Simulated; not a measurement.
BeAu: geometry relaxation (part 1 of 2)

System: BeAu (4 atoms in the cell).
Method: DFT PBE, scalar-relativistic, plane waves, PAW, no spin polarisation.

The structure was made by a generator, so it may or may not be a known phase. Figures and captions count atoms from 1; the log counts them from 0 in places.

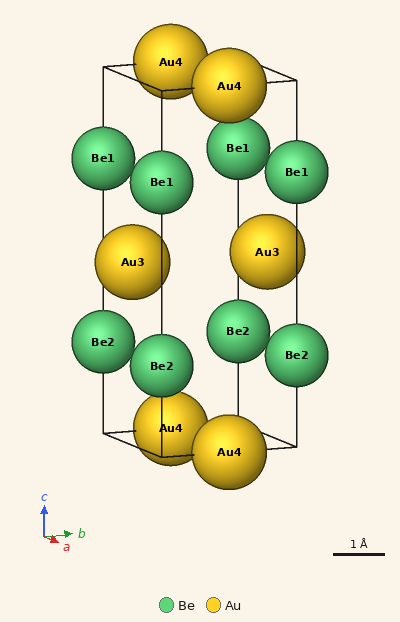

*The starting structure (spheres-only view of the cell of the calculation, seen slightly off an axis; atoms are numbered from 1 in the order of the input).*

Key numbers

```tsv
quantity	value
outcome	converged
space group (tolerance 0.01 Å)	P4₂/mmc (131)
electrons treated	42
free energy	−26483.1060 eV
Fermi energy	13.559 eV
gap on the k-point mesh	none (metallic)
pressure	0.01 GPa
final volume	60.32 Å³
largest force (length of the vector) at the end	under 0.001 eV/Å
final cell	a = 2.745 Å, b = 2.745 Å, c = 8.005 Å, α = 90.00°, β = 90.00°, γ = 90.00°
hardware	1 thread of Arm Neoverse V2, 24 GiB of memory available, shared host
wall time	1.7 min
peak memory	0.49 GiB
```

Notes

Spin–orbit coupling is left out, which matters for Au.

Input
```yaml
crystal:
  lattice:
    - [2.9343878515, 0.0, 0.0]
    - [0.0, 2.9343878515, 0.0]
    - [0.0, 0.0, 7.4338293815]
  atoms:
    - { symbol: Be, position: [0.0, 0.0, 0.75] }
    - { symbol: Be, position: [0.0, 0.0, 0.25] }
    - { symbol: Au, position: [0.5, 0.0, 0.5] }
    - { symbol: Au, position: [0.0, 0.5, 0.0] }
basis:
  ecutwfc: 420
kpoints:
  mp_grid: { grid: [16, 16, 6] }
hamiltonian:
  xc: pbe
scf:
  occupations: { method: gaussian, width: 0.1 }
output:
  forces: true
  stress: true
  eigenvalues: true
  write_density: true
  write_potential: true
  elf: true
  volumetric_format: npy
relax:
  adjacent_minimum: "off"
  f_tol: 0.01
  max_steps: 80
  cell: { stress_tol: 0.05 }
```

Run as:
```bash
dft run input.yaml --threads 1 --pin off --max-ram 2560MiB --backend cpu --events-out ev --progress --plain --runs-dir out
```

Output
```
Engine: dft, aarch64-unknown-linux-gnu
Pseudopotentials: kind: paw
Pseudopotential: Be, paw, valence charge 2, recommended cutoff 420 eV (normal), Be.paw
Pseudopotential: Au, paw, valence charge 19, recommended cutoff 420 eV (normal), Au.paw
Functional definition: PBE
  parameter kappa = 0.804
  parameter beta = 0.06672455060314922
  exchange = pbe_x(kappa = kappa, mu = beta*pi^2/3)
  correlation = pbe_c(beta = beta)
Crystal: 4 atoms, lattice volume = 64.010 Å³
Basis set: ecut = 420 eV, 1245 PW (Γ), exchange–correlation on 40×40×100 points (8 copies of the dense FFT grid, shifted against one another)
Bands: 26, of which v1, the nominal top of the filled ones, is band 21 counted from 1 (20 counted from 0)
Symmetry: 16 space group operations
Space group: P42/mmc (ITA 131), of the structure as read, at distance tolerance 4.0e-5 Å
k-points: 180 of 1536
Non-local potential: Be, projectors of the file, l = 0: 2, l = 1: 2, l = 2: 1
Non-local potential: Au, projectors of the file, l = 0: 3, l = 1: 2, l = 2: 2, l = 3: 1
PAW form: soft (Blöchl's): semilocal exchange-correlation on the pseudo side does not see the compensation charge
PAW one-centre angular grid: Be, 110 points (default); XC on 64 Gauss nodes
PAW one-centre angular grid: Au, 590 points (default); XC on 64 Gauss nodes
Initial density: superposition of atomic densities (neutral atoms: chi_scale 0, normalization atom), corrected by the library's trained network
Initial wavefunctions: pseudopotential atomic-orbital guess
Functional: x = pbe(κ = 0.804, μ = 0.2195149727645171), c = pbe(β = 0.06672455060314922)
SCF iter   1: F=—  HF=-26483.028228 eV  |F-HF|=—  |Δ(HF+E_count)|=         —  Δρ=6.28e-3  dr2=3.12e-2  ethr=1.77e-3  ⟨swp⟩=5.9  Hψ=20798  notcnv=0
preconditioner: auto → Kerker (q_TF=auto, 2.543 Å⁻¹)  [metal: Δε(μ)=0.024 eV  Ē_g=8.251 eV  σ=0.100 eV  W_gap=0.13  n_scr=18 (ndim 8)  ℏωp=23.7 eV  f_vac=0.000  D(μ)=1.40/eV (n_scr^D=4)]
SCF iter   2: F=—  HF=-26483.022171 eV  |F-HF|=—  |Δ(HF+E_count)|=   6.06e-3  Δρ=2.78e-3  dr2=5.96e-3  ethr=7.44e-5  ⟨swp⟩=1.0  Hψ=6120  notcnv=0
SCF iter   3: F=—  HF=-26483.020785 eV  |F-HF|=—  |Δ(HF+E_count)|=   1.39e-3  Δρ=8.32e-4  dr2=8.17e-4  ethr=1.42e-5  ⟨swp⟩=2.3  Hψ=6761  notcnv=0
SCF iter   4: F=—  HF=-26483.020570 eV  |F-HF|=—  |Δ(HF+E_count)|=   2.16e-4  Δρ=2.30e-4  dr2=4.63e-5  ethr=1.95e-6  ⟨swp⟩=2.3  Hψ=6794  notcnv=0
SCF iter   5: F=—  HF=-26483.020517 eV  |F-HF|=—  |Δ(HF+E_count)|=   5.32e-5  Δρ=4.94e-5  dr2=1.63e-6  ethr=1.10e-7  ⟨swp⟩=2.0  Hψ=6715  notcnv=0
SCF iter   6: F=—  HF=-26483.020517 eV  |F-HF|=—  |Δ(HF+E_count)|=   2.13e-7  Δρ=1.14e-5  dr2=1.02e-7  ethr=3.88e-9  ⟨swp⟩=2.0  Hψ=6856  notcnv=0
SCF iter   7: F=-26483.020517 eV  HF=-26483.020517 eV  |F-HF|=1.29e-9  |Δ(HF+E_count)|=   1.92e-8  Δρ=2.58e-6  dr2=5.16e-9  ethr=2.38e-10  ⟨swp⟩=9.3  Hψ=27131  notcnv=0
SCF 1 converged in 7 iterations: F = -26483.020517 eV  dr2 = 5.16e-9
  greatest PAW one-centre occupation: 1.000 electrons in one spin orbital (limit 2), on the Au atom at site 3 (counted from 0), in its partial waves of l = 0
relax step   1: F+E_penalty+E_count = -26483.02051681 eV  Δ(F+E_penalty+E_count) = +0.000e0 eV  max|allowed force component| = 8.674e-18 eV/Å  Δτ_max = 0.0000 Å  P = -0.664 GPa  Ω = 64.010 Å³  (7 SCF iters, dr2 threshold 1.00e-7 eV, accepted)
Crystal: 4 atoms, lattice volume = 62.184 Å³
Basis set: ecut = 420 eV, 1221 PW (Γ), exchange–correlation on 40×40×100 points (8 copies of the dense FFT grid, shifted against one another)
Initial density: handed on by an earlier stage of this run
Initial wavefunctions: those handed on with the density
iter 1 solved again at ethr=9.44e-5 eV; its pass at ethr=3.10e-3 eV (dr2=3.96e-2 eV) is discarded
SCF iter   1: F=—  HF=-26483.056748 eV  |F-HF|=—  |Δ(HF+E_count)|=         —  Δρ=6.48e-3  dr2=3.85e-2  ethr=9.44e-5  ⟨swp⟩=1.0  Hψ=23473  notcnv=0
preconditioner: auto → Kerker (q_TF=auto, 2.556 Å⁻¹)  [metal: Δε(μ)=0.016 eV  Ē_g=8.301 eV  σ=0.100 eV  W_gap=0.09  n_scr=18 (ndim 8)  ℏωp=24.0 eV  f_vac=0.000  D(μ)=2.00/eV (n_scr^D=16)]
SCF iter   2: F=—  HF=-26483.049425 eV  |F-HF|=—  |Δ(HF+E_count)|=   7.32e-3  Δρ=2.46e-3  dr2=5.20e-3  ethr=9.16e-5  ⟨swp⟩=1.5  Hψ=5513  notcnv=0
SCF iter   3: F=—  HF=-26483.048267 eV  |F-HF|=—  |Δ(HF+E_count)|=   1.16e-3  Δρ=8.60e-4  dr2=6.26e-4  ethr=1.24e-5  ⟨swp⟩=1.9  Hψ=5689  notcnv=0
SCF iter   4: F=—  HF=-26483.048104 eV  |F-HF|=—  |Δ(HF+E_count)|=   1.63e-4  Δρ=1.58e-4  dr2=1.82e-5  ethr=1.49e-6  ⟨swp⟩=2.2  Hψ=7282  notcnv=0
SCF iter   5: F=—  HF=-26483.047950 eV  |F-HF|=—  |Δ(HF+E_count)|=   1.54e-4  Δρ=4.04e-5  dr2=1.39e-6  ethr=4.34e-8  ⟨swp⟩=2.1  Hψ=6899  notcnv=0
SCF iter   6: F=-26483.047950 eV  HF=-26483.047950 eV  |F-HF|=8.48e-10  |Δ(HF+E_count)|=   5.86e-8  Δρ=9.21e-6  dr2=6.40e-8  ethr=9.52e-10  ⟨swp⟩=9.4  Hψ=32188  notcnv=0
SCF 2 converged in 6 iterations: F = -26483.047950 eV  dr2 = 6.40e-8
relax step   2: F+E_penalty+E_count = -26483.04794999 eV  Δ(F+E_penalty+E_count) = -2.743e-2 eV  max|allowed force component| = 1.908e-17 eV/Å  Δτ_max = 0.0000 Å  P = +0.780 GPa  Ω = 62.184 Å³  energy of the carried Pulay correction = +4.563e-4 eV  (6 SCF iters, dr2 threshold 4.00e-7 eV, accepted)
Crystal: 4 atoms, lattice volume = 61.487 Å³
Basis set: ecut = 420 eV, 1215 PW (Γ), exchange–correlation on 40×40×100 points (8 copies of the dense FFT grid, shifted against one another)
iter 1 solved again at ethr=1.17e-4 eV; its pass at ethr=3.10e-3 eV (dr2=4.90e-2 eV) is discarded
SCF iter   1: F=—  HF=-26483.108421 eV  |F-HF|=—  |Δ(HF+E_count)|=         —  Δρ=9.17e-3  dr2=4.80e-2  ethr=1.17e-4  ⟨swp⟩=1.0  Hψ=26820  notcnv=0
preconditioner: auto → Kerker (q_TF=auto, 2.560 Å⁻¹)  [metal: Δε(μ)=0.009 eV  Ē_g=8.378 eV  σ=0.100 eV  W_gap=0.05  n_scr=18 (ndim 8)  ℏωp=24.1 eV  f_vac=0.000  D(μ)=2.20/eV (n_scr^D=18)]
SCF iter   2: F=—  HF=-26483.099708 eV  |F-HF|=—  |Δ(HF+E_count)|=   8.71e-3  Δρ=4.07e-3  dr2=8.11e-3  ethr=1.14e-4  ⟨swp⟩=1.1  Hψ=4861  notcnv=0
SCF iter   3: F=—  HF=-26483.097788 eV  |F-HF|=—  |Δ(HF+E_count)|=   1.92e-3  Δρ=1.11e-3  dr2=8.46e-4  ethr=1.93e-5  ⟨swp⟩=1.6  Hψ=5358  notcnv=0
SCF iter   4: F=—  HF=-26483.097631 eV  |F-HF|=—  |Δ(HF+E_count)|=   1.57e-4  Δρ=2.94e-4  dr2=5.19e-5  ethr=2.01e-6  ⟨swp⟩=2.6  Hψ=6865  notcnv=0
SCF iter   5: F=—  HF=-26483.097371 eV  |F-HF|=—  |Δ(HF+E_count)|=   2.60e-4  Δρ=7.77e-5  dr2=4.99e-6  ethr=1.24e-7  ⟨swp⟩=2.0  Hψ=6903  notcnv=0
SCF iter   6: F=-26483.097370 eV  HF=-26483.097371 eV  |F-HF|=1.60e-7  |Δ(HF+E_count)|=   5.48e-7  Δρ=2.20e-5  dr2=3.22e-7  ethr=9.52e-10  ⟨swp⟩=7.0  Hψ=30888  notcnv=0
the search or the solves at the SCF's close seem to have found levels that the self-consistency loop had missed (the run counts 1). By its estimate they hold under 1e-12 electrons; where the run keeps them, the occupations were computed again with them
SCF 3 converged in 6 iterations: F = -26483.097370 eV  dr2 = 3.22e-7
relax step   3: F+E_penalty+E_count = -26483.09737042 eV  Δ(F+E_penalty+E_count) = -4.942e-2 eV  max|allowed force component| = 3.816e-17 eV/Å  Δτ_max = 0.0000 Å  P = -1.133 GPa  Ω = 61.487 Å³  energy of the carried Pulay correction = +5.992e-4 eV  (6 SCF iters, dr2 threshold 4.00e-7 eV, accepted)
Crystal: 4 atoms, lattice volume = 58.111 Å³
Basis set: ecut = 420 eV, 1143 PW (Γ), exchange–correlation on 40×40×100 points (8 copies of the dense FFT grid, shifted against one another)
iter 1 solved again at ethr=2.30e-4 eV; its pass at ethr=3.10e-3 eV (dr2=9.64e-2 eV) is discarded
SCF iter   1: F=—  HF=-26483.025115 eV  |F-HF|=—  |Δ(HF+E_count)|=         —  Δρ=1.07e-2  dr2=9.38e-2  ethr=2.30e-4  ⟨swp⟩=1.0  Hψ=26082  notcnv=0
preconditioner: auto → Kerker (q_TF=auto, 2.585 Å⁻¹)  [metal: Δε(μ)=0.020 eV  Ē_g=8.658 eV  σ=0.100 eV  W_gap=0.11  n_scr=18 (ndim 8)  ℏωp=24.8 eV  f_vac=0.000  D(μ)=1.31/eV (n_scr^D=4)]
SCF iter   2: F=—  HF=-26483.008419 eV  |F-HF|=—  |Δ(HF+E_count)|=   1.67e-2  Δρ=5.21e-3  dr2=2.23e-2  ethr=2.23e-4  ⟨swp⟩=1.0  Hψ=4683  notcnv=0
SCF iter   3: F=—  HF=-26483.003013 eV  |F-HF|=—  |Δ(HF+E_count)|=   5.41e-3  Δρ=1.23e-3  dr2=1.71e-3  ethr=5.31e-5  ⟨swp⟩=1.9  Hψ=5776  notcnv=0
SCF iter   4: F=—  HF=-26483.002558 eV  |F-HF|=—  |Δ(HF+E_count)|=   4.55e-4  Δρ=3.32e-4  dr2=7.62e-5  ethr=4.08e-6  ⟨swp⟩=2.4  Hψ=6825  notcnv=0  defer=1
SCF iter   5: F=—  HF=-26483.002452 eV  |F-HF|=—  |Δ(HF+E_count)|=   1.06e-4  Δρ=8.55e-5  dr2=5.34e-6  ethr=1.82e-7  ⟨swp⟩=2.2  Hψ=7118  notcnv=0  defer=1
SCF iter   6: F=-26483.002451 eV  HF=-26483.002452 eV  |F-HF|=1.27e-7  |Δ(HF+E_count)|=   3.28e-7  Δρ=2.13e-5  dr2=3.14e-7  ethr=9.52e-10  ⟨swp⟩=7.6  Hψ=31933  notcnv=0
SCF 4 converged in 6 iterations: F = -26483.002451 eV  dr2 = 3.14e-7
  greatest PAW one-centre occupation: 1.000 electrons in one spin orbital (limit 2), on the Au atom at site 2 (counted from 0), in its partial waves of l = 0
relax step   4: F+E_penalty+E_count = -26483.00245145 eV  Δ(F+E_penalty+E_count) = +9.492e-2 eV  max|allowed force component| = 2.168e-19 eV/Å  Δτ_max = 0.0000 Å  P = +4.374 GPa  Ω = 58.111 Å³  energy of the carried Pulay correction = +1.474e-3 eV  (6 SCF iters, dr2 threshold 4.00e-7 eV, rejected (line search))
Crystal: 4 atoms, lattice volume = 60.859 Å³
iter 1 solved again at ethr=1.35e-4 eV; its pass at ethr=3.10e-3 eV (dr2=5.69e-2 eV) is discarded
SCF iter   1: F=—  HF=-26483.115300 eV  |F-HF|=—  |Δ(HF+E_count)|=         —  Δρ=8.94e-3  dr2=5.79e-2  ethr=1.35e-4  ⟨swp⟩=1.0  Hψ=26275  notcnv=0
preconditioner: auto → Kerker (q_TF=auto, 2.565 Å⁻¹)  [metal: Δε(μ)=0.006 eV  Ē_g=8.582 eV  σ=0.100 eV  W_gap=0.03  n_scr=18 (ndim 8)  ℏωp=24.3 eV  f_vac=0.000  D(μ)=2.27/eV (n_scr^D=18)]
SCF iter   2: F=—  HF=-26483.105821 eV  |F-HF|=—  |Δ(HF+E_count)|=   9.48e-3  Δρ=4.18e-3  dr2=1.14e-2  ethr=1.35e-4  ⟨swp⟩=1.0  Hψ=4687  notcnv=0
SCF iter   3: F=—  HF=-26483.103387 eV  |F-HF|=—  |Δ(HF+E_count)|=   2.43e-3  Δρ=1.14e-3  dr2=1.20e-3  ethr=2.72e-5  ⟨swp⟩=1.5  Hψ=5115  notcnv=0
SCF iter   4: F=—  HF=-26483.103119 eV  |F-HF|=—  |Δ(HF+E_count)|=   2.67e-4  Δρ=3.16e-4  dr2=5.84e-5  ethr=2.87e-6  ⟨swp⟩=2.2  Hψ=6819  notcnv=0
SCF iter   5: F=—  HF=-26483.102847 eV  |F-HF|=—  |Δ(HF+E_count)|=   2.72e-4  Δρ=8.24e-5  dr2=5.77e-6  ethr=1.39e-7  ⟨swp⟩=2.2  Hψ=6944  notcnv=0
SCF iter   6: F=—  HF=-26483.102854 eV  |F-HF|=—  |Δ(HF+E_count)|=   6.90e-6  Δρ=2.11e-5  dr2=3.35e-7  ethr=1.37e-8  ⟨swp⟩=2.0  Hψ=6624  notcnv=0
SCF iter   7: F=—  HF=-26483.102857 eV  |F-HF|=—  |Δ(HF+E_count)|=   3.34e-6  Δρ=3.94e-6  dr2=8.91e-9  ethr=7.97e-10  ⟨swp⟩=2.4  Hψ=7092  notcnv=0
SCF iter   8: F=—  HF=-26483.102857 eV  |F-HF|=—  |Δ(HF+E_count)|=   3.03e-9  Δρ=1.12e-6  dr2=9.34e-10  ethr=2.12e-11  ⟨swp⟩=2.1  Hψ=6971  notcnv=0
SCF iter   9: F=-26483.102857 eV  HF=-26483.102857 eV  |F-HF|=3.64e-12  |Δ(HF+E_count)|=  3.64e-12  Δρ=1.68e-7  dr2=2.19e-11  ethr=1.00e-12  ⟨swp⟩=4.2  Hψ=22490  notcnv=0
SCF 5 converged in 9 iterations: F = -26483.102857 eV  dr2 = 2.19e-11
relax step   5: F+E_penalty+E_count = -26483.10285716 eV  Δ(F+E_penalty+E_count) = -5.487e-3 eV  max|allowed force component| = 1.735e-17 eV/Å  Δτ_max = 0.0000 Å  P = -0.390 GPa  Ω = 60.859 Å³  energy of the carried Pulay correction = +7.630e-4 eV  (9 SCF iters, accepted)
Crystal: 4 atoms, lattice volume = 60.354 Å³
iter 1 solved again at ethr=1.27e-5 eV; its pass at ethr=3.10e-3 eV (dr2=5.34e-3 eV) is discarded
SCF iter   1: F=—  HF=-26483.107701 eV  |F-HF|=—  |Δ(HF+E_count)|=         —  Δρ=2.45e-3  dr2=4.45e-3  ethr=1.27e-5  ⟨swp⟩=1.7  Hψ=23498  notcnv=0
preconditioner: auto → Kerker (q_TF=auto, 2.568 Å⁻¹)  [metal: Δε(μ)=0.006 eV  Ē_g=8.538 eV  σ=0.100 eV  W_gap=0.03  n_scr=18 (ndim 8)  ℏωp=24.4 eV  f_vac=0.000  D(μ)=1.97/eV (n_scr^D=18)]
SCF iter   2: F=—  HF=-26483.106884 eV  |F-HF|=—  |Δ(HF+E_count)|=   8.17e-4  Δρ=1.07e-3  dr2=7.53e-4  ethr=1.06e-5  ⟨swp⟩=1.3  Hψ=5195  notcnv=0
SCF iter   3: F=—  HF=-26483.106697 eV  |F-HF|=—  |Δ(HF+E_count)|=   1.87e-4  Δρ=3.05e-4  dr2=8.17e-5  ethr=1.79e-6  ⟨swp⟩=1.5  Hψ=5062  notcnv=0
SCF iter   4: F=—  HF=-26483.106436 eV  |F-HF|=—  |Δ(HF+E_count)|=   2.61e-4  Δρ=8.36e-5  dr2=3.87e-6  ethr=1.94e-7  ⟨swp⟩=2.5  Hψ=6909  notcnv=0
SCF iter   5: F=—  HF=-26483.106435 eV  |F-HF|=—  |Δ(HF+E_count)|=   5.72e-7  Δρ=2.52e-5  dr2=5.04e-7  ethr=9.52e-10  ⟨swp⟩=9.7  Hψ=33193  notcnv=0
SCF iter   6: F=-26483.106435 eV  HF=-26483.106435 eV  |F-HF|=3.97e-9  |Δ(HF+E_count)|=   6.38e-8  Δρ=5.12e-6  dr2=1.79e-8  ethr=9.52e-10  ⟨swp⟩=7.9  Hψ=27737  notcnv=0
SCF 6 converged in 6 iterations: F = -26483.106435 eV  dr2 = 1.79e-8
relax step   6: F+E_penalty+E_count = -26483.10643509 eV  Δ(F+E_penalty+E_count) = -3.578e-3 eV  max|allowed force component| = 3.123e-17 eV/Å  Δτ_max = 0.0000 Å  P = -0.005 GPa  Ω = 60.354 Å³  energy of the carried Pulay correction = +8.906e-4 eV  (6 SCF iters, dr2 threshold 4.00e-7 eV, accepted)
Crystal: 4 atoms, lattice volume = 60.277 Å³
Basis set: ecut = 420 eV, 1199 PW (Γ), exchange–correlation on 40×40×100 points (8 copies of the dense FFT grid, shifted against one another)
iter 1 solved again at ethr=4.81e-7 eV; its pass at ethr=3.10e-3 eV (dr2=2.02e-4 eV) is discarded
SCF iter   1: F=—  HF=-26483.106771 eV  |F-HF|=—  |Δ(HF+E_count)|=         —  Δρ=3.81e-4  dr2=7.88e-5  ethr=4.81e-7  ⟨swp⟩=2.3  Hψ=22029  notcnv=0
preconditioner: auto → Kerker (q_TF=auto, 2.569 Å⁻¹)  [metal: Δε(μ)=0.016 eV  Ē_g=8.564 eV  σ=0.100 eV  W_gap=0.09  n_scr=18 (ndim 8)  ℏωp=24.4 eV  f_vac=0.000  D(μ)=1.92/eV (n_scr^D=10)]
SCF iter   2: F=—  HF=-26483.106508 eV  |F-HF|=—  |Δ(HF+E_count)|=   2.62e-4  Δρ=1.89e-4  dr2=1.69e-5  ethr=1.88e-7  ⟨swp⟩=1.2  Hψ=5031  notcnv=0
SCF iter   3: F=—  HF=-26483.106504 eV  |F-HF|=—  |Δ(HF+E_count)|=   4.71e-6  Δρ=4.77e-5  dr2=2.03e-6  ethr=4.03e-8  ⟨swp⟩=2.1  Hψ=6610  notcnv=0
SCF iter   4: F=—  HF=-26483.106503 eV  |F-HF|=—  |Δ(HF+E_count)|=   4.24e-7  Δρ=1.66e-5  dr2=1.36e-7  ethr=4.83e-9  ⟨swp⟩=2.6  Hψ=6874  notcnv=0
SCF iter   5: F=-26483.106503 eV  HF=-26483.106503 eV  |F-HF|=4.19e-9  |Δ(HF+E_count)|=   8.98e-9  Δρ=3.40e-6  dr2=9.11e-9  ethr=1.15e-10  ⟨swp⟩=7.4  Hψ=26292  notcnv=0
SCF 7 converged in 5 iterations: F = -26483.106503 eV  dr2 = 9.11e-9
relax step   7: F+E_penalty+E_count = -26483.10650314 eV  Δ(F+E_penalty+E_count) = -6.804e-5 eV  max|allowed force component| = 3.469e-17 eV/Å  Δτ_max = 0.0000 Å  P = +0.044 GPa  Ω = 60.277 Å³  energy of the carried Pulay correction = +9.094e-4 eV  (5 SCF iters, dr2 threshold 4.81e-8 eV, accepted)
Crystal: 4 atoms, lattice volume = 60.319 Å³
iter 1 solved again at ethr=8.46e-8 eV; its pass at ethr=3.10e-3 eV (dr2=3.55e-5 eV) is discarded
SCF iter   1: F=—  HF=-26483.106768 eV  |F-HF|=—  |Δ(HF+E_count)|=         —  Δρ=1.66e-4  dr2=1.97e-5  ethr=8.46e-8  ⟨swp⟩=2.3  Hψ=22030  notcnv=0
preconditioner: auto → Kerker (q_TF=auto, 2.569 Å⁻¹)  [metal: Δε(μ)=0.006 eV  Ē_g=8.564 eV  σ=0.100 eV  W_gap=0.03  n_scr=18 (ndim 8)  ℏωp=24.4 eV  f_vac=0.000  D(μ)=1.96/eV (n_scr^D=18)]
SCF iter   2: F=—  HF=-26483.106515 eV  |F-HF|=—  |Δ(HF+E_count)|=   2.53e-4  Δρ=7.65e-5  dr2=3.57e-6  ethr=4.69e-8  ⟨swp⟩=1.8  Hψ=6126  notcnv=0
SCF iter   3: F=—  HF=-26483.106514 eV  |F-HF|=—  |Δ(HF+E_count)|=   5.94e-7  Δρ=2.13e-5  dr2=4.14e-7  ethr=8.51e-9  ⟨swp⟩=1.4  Hψ=4899  notcnv=0
SCF iter   4: F=—  HF=-26483.106514 eV  |F-HF|=—  |Δ(HF+E_count)|=   9.87e-8  Δρ=6.52e-6  dr2=2.15e-8  ethr=9.85e-10  ⟨swp⟩=2.3  Hψ=6522  notcnv=0
SCF iter   5: F=-26483.106514 eV  HF=-26483.106514 eV  |F-HF|=2.03e-9  |Δ(HF+E_count)|=   2.98e-9  Δρ=2.00e-6  dr2=3.04e-9  ethr=3.71e-11  ⟨swp⟩=7.0  Hψ=24890  notcnv=0
SCF 8 converged in 5 iterations: F = -26483.106514 eV  dr2 = 3.04e-9
```
